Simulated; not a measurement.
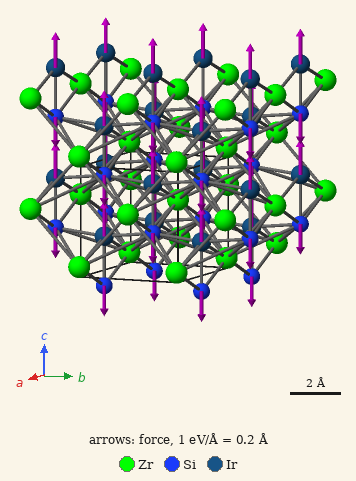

Starting geometry of a crystal of ZrSiIr (a generated structure, set up in Amm2) (coarse preliminary run) with the computed forces as purple arrows. Style: ball-and-stick. Shown: the conventional cell (2 times the calculation's cell), repeated 2 × 2 × 2 with one cell outlined, slightly off an axis. Lengths and directions refer to the drawn axes.

Computed with DFT PBE, scalar-relativistic, plane waves, PAW. Settings: plane-wave cutoff 420 eV; k-point mesh 4 × 6 × 6; occupations gaussian; smearing width 0.1 eV; no spin polarisation; cell and atoms relaxed; force threshold 0.04 eV/Å; at most 70 steps.

Question: Is this structure relaxed? If not, where do the atoms go?

Answer: It isn't relaxed: the largest force vector, on the Ir atom, is 7.18 eV/Å. The atoms end up moving mostly along the starting forces (cosine between the two patterns 1.00). After 23 accepted moves (30 points after the start) the energy has fallen by 4.823 eV per cell of the calculation. Largest force component: 7.2 eV/Å at the start, 0.00053 eV/Å at the end. Pressure: 57.29 GPa at the start and −0.01 GPa at the end. The line search rejected the trial steps at points 8, 11, 22, 24 of the run, counted from 0. The SCF was repeated 3 times at an unchanged geometry on a basis and grid sized afresh for the cell, which shifted the energy by 0.323 eV per cell of the calculation at most. The Ir atom moves most relative to the cell: 0.84 Å along +c. By element the largest moves are Ir 0.84 Å, Si 0.78 Å, Zr 0.06 Å. The drawn cell changes as follows: a 4.961 → 3.059 Å (−38.3 %), b 4.269 → 4.303 Å (+0.8 %), c 4.469 → 7.444 Å (+66.6 %); the volume changes by +3.5 %. Near-neighbour distances that change, for instance: Ir–Si 2.003 → 4.962 Å, Zr–Zr 4.961 → 3.059 Å, Si–Si 4.961 → 3.059 Å, Si–Si 3.090 → 4.299 Å. New near contacts form: Ir–Zr (3.52 → 2.92 Å). Near contacts open: Ir–Si (2.00 → 4.96 Å), Zr–Zr (3.09 → 4.30 Å). Bond angles that change, for instance: Zr–Ir–Zr 138.1° → 63.3°, Si–Ir–Si 167.6° → 120.1°, Zr–Ir–Si 110.9° → 148.4°. The space group (tolerance 0.01 Å) goes from Amm2 (No. 38) to P-6m2 (No. 187).

Run time: the PBE cell relaxation behind this (3 atoms in its input) took 2.8 min of wall time on one thread of Intel Xeon at 2.7 GHz, with a peak memory of 0.42 GiB. The command was `dft run input.yaml --threads 1 --pin off --max-ram 2560MiB --backend cpu --events-out ev --progress --plain --runs-dir out`. The host was shared, and the program was a development build.
